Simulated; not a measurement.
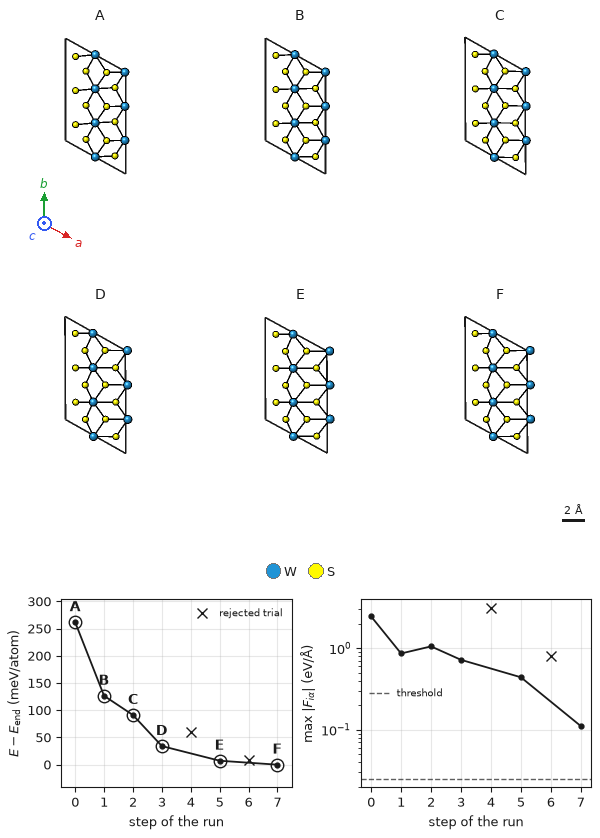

Frames of a relaxation of a free-standing layer of WS₂ (a generated structure, set up in P1) (coarse preliminary run), marked on the history of the run. The picture is a ball-and-stick view of the 1 × 3 repeat of the cell, outlined in the plane, without the vacuum, seen along the c axis.

The calculation used DFT PBE, scalar-relativistic, plane waves, PAW. Set-up: plane-wave cutoff 420 eV; k-point mesh 8 × 8 × 1; occupations gaussian; smearing width 0.2 eV; no spin polarisation; cell and atoms relaxed; force threshold 0.025 eV/Å; at most 60 steps.

What happens along the run?

Answer. The run was cut off at its time limit before it had confirmed the relaxation, so the last structure need not be the relaxed one. The energy falls by 262 meV per atom in 5 accepted moves (7 points after the start). Largest force component: 2.5 eV/Å at the start, 0.11 eV/Å at the end. The line search rejected the trial steps at points 4, 6 of the run, counted from 0. A W atom moves most relative to the cell and the layer's centre: 0.41 Å at 64° to the normal (+c side). By element the largest moves are W 0.41 Å, S 0.26 Å. In the plane the drawn cell goes a 6.393 → 6.578 Å (+2.9 %), b 9.513 → 9.589 Å (+0.8 %). Some distances before and after: W–W 3.161 → 3.823 Å, W–W 3.207 → 3.827 Å, W–W 3.307 → 2.790 Å, W–W 3.200 → 2.781 Å. Bond angles that change, for instance: W–S–W 81.9° → 99.7°, S–W–S 97.7° → 80.2°, S–W–S 97.5° → 80.3°. The program noted that it reset the height of the cell. From step 0 to 1: an S atom moves most (0.19 Å), energy −135 meV per atom. From step 1 to 2: a W atom moves most (0.09 Å), energy −35.3 meV per atom. From step 2 to 3: a W atom moves most (0.12 Å), energy −57.0 meV per atom. From step 3 to 5: S atoms move most (0.08 Å), energy −26.9 meV per atom. From step 5 to 7: S atoms move most (0.05 Å), energy −7.3 meV per atom.

Run time: the PBE cell relaxation behind this (6 atoms in its input) was stopped at its time limit after 5.1 min of wall time on one thread of AMD EPYC 9R45 (Zen 5), with a peak memory of 0.91 GiB. Launch command: `dft run input.yaml --threads 1 --pin off --max-ram 2048MiB --backend cpu --events-out ev --progress --plain --runs-dir out`. The host was shared with other jobs. The program was a development build.
